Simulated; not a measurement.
TiTe2: several calculations on one system

**1. Relaxation**

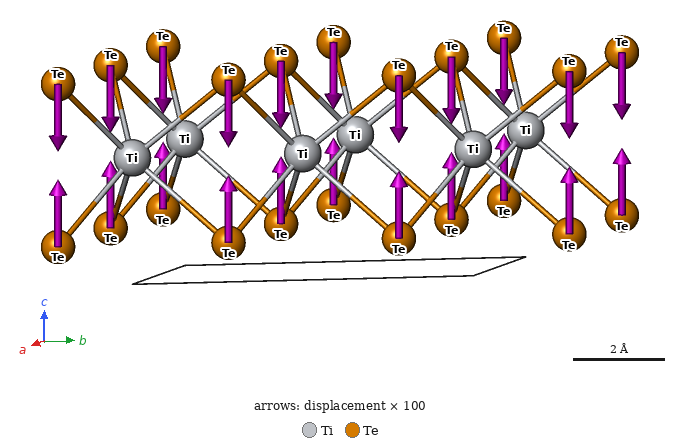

A relaxation of a slab of composition TiTe$_{2}$. The starting structure is drawn; purple arrows show the displacements (the part carried along by the change of the cell is left out), 100 times their true length.

A ball-and-stick model of the 1 × 2 repeat of the cell, outlined in the plane, without the vacuum, seen slightly off an axis.

The calculation used an electronic-structure code, DFT PBE+D3(BJ), scalar-relativistic, plane waves, PAW. Set-up: plane-wave cutoff 420 eV; k-point mesh 12 × 12 × 1; occupations gaussian; smearing width 0.02 eV; no spin polarisation; cell and atoms relaxed; force threshold 0.005 eV/Å; at most 80 steps.

Question: Which element moves most?

Answer: Tellurium: up to 0.015 Å, against 0.000 Å for titanium.

Question: What did the optimiser do to the structure, and how much energy did it gain?

Answer: The largest moves relative to the cell and the layer's centre, 0.015 Å, are those of Te atoms. Ti stays in place. In the plane the drawn cell goes a 3.849 → 3.687 Å (−4.2 %), b 7.699 → 7.374 Å (−4.2 %). Among the contacts that change: Te–Ti 2.864 → 2.783 Å. The energy falls by 0.139 eV per cell of the calculation in 4 accepted moves (5 points after the start). Largest force component: 0.57 eV/Å at the start, 0.0038 eV/Å at the end. The SCF was repeated once at an unchanged geometry on a basis and grid sized afresh for the cell, which shifted the energy by 1.0 meV per cell of the calculation at most.

**2. A change**

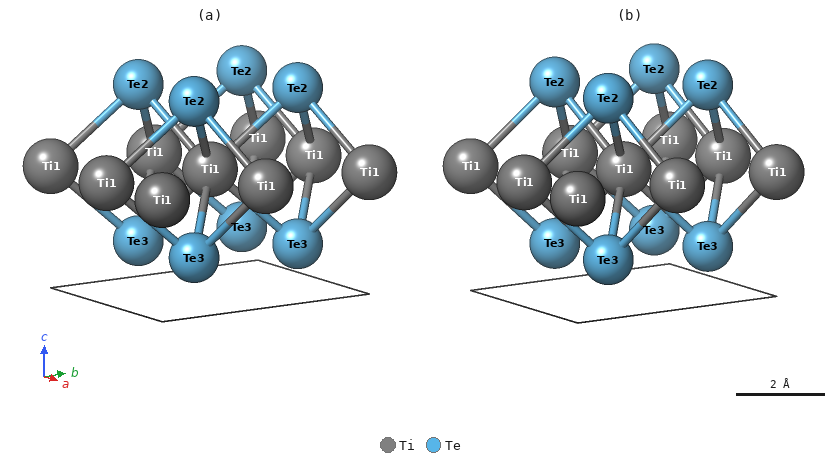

Left: a slab of composition TiTe2. Right: the same structure after one change, at the same scale. Style: ball-and-stick. Shown: the 2 × 2 repeat of the cell, outlined in the plane, without the vacuum, slightly off an axis.

Level of theory: DFT PBE+D3(BJ), scalar-relativistic, plane waves, PAW. Settings: plane-wave cutoff 420 eV; k-point mesh 12 × 12 × 1; occupations gaussian; smearing width 0.01 eV; no spin polarisation.

Q: What was changed?

A: The sheet is strained in its plane (biaxially) by −4.0 %. The atoms are relaxed.

Q: And its effect?

A: In the plane the drawn cell goes a 7.374 → 7.079 Å (−4.0 %), b 7.374 → 7.079 Å (−4.0 %). The largest moves relative to the cell and the layer's centre, 0.060 Å, are those of Te2 and Te3. Te3 goes along the normal (−c). Ti stays in place. Among the bonded contacts that change: Te–Ti 2.783 → 2.758 Å. The space group stays P-6m2 (No. 187). It costs 22.6 meV per atom.

**3. Series**

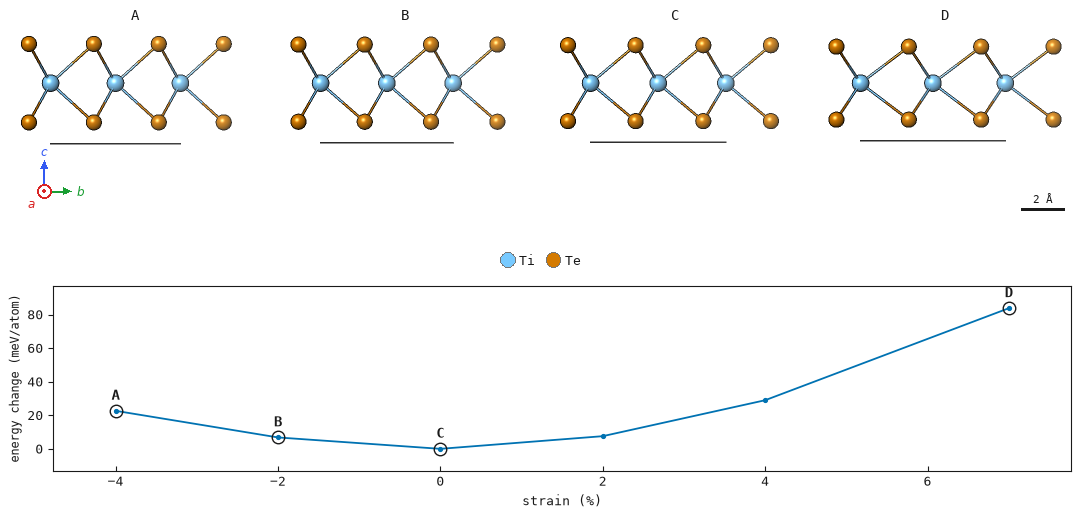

Members of a series of calculations on a slab of composition TiTe₂, marked on the first curve. A ball-and-stick model of the 1 × 2 repeat of the cell, outlined in the plane, without the vacuum, seen along the a axis.

Computed with DFT PBE+D3(BJ), scalar-relativistic, plane waves, PAW. (plane-wave cutoff 420 eV; k-point mesh 12 × 12 × 1; occupations gaussian; smearing width 0.01 eV; no spin polarisation)

**Which kind of strain is it, and how does the structure respond?**

A sheet under strain in its plane, biaxially. A (strain −4.0 %): energy change 22.6 meV/atom. B (strain −2.0 %): energy change 6.8 meV/atom. C (strain 0.0 %): energy change 0.0 meV/atom. D (strain 7.0 %): energy change 83.7 meV/atom. The rest compares A with D. In the plane the drawn cell goes a 3.540 → 3.945 Å (+11.5 %), b 7.079 → 7.890 Å (+11.5 %). Some distances before and after: Te–Ti 2.758 → 2.856 Å.

Wall-clock times with 3 atoms in the input, where recorded: PBE+D3(BJ) cell relaxation (2 runs), 44 s to 1.9 min each; PBE+D3(BJ) relaxation (5 runs), 60 to 95 s each. They ran on one thread (processor not recorded). The times give a sense of scale, and aren't a controlled comparison. The program was a development build.
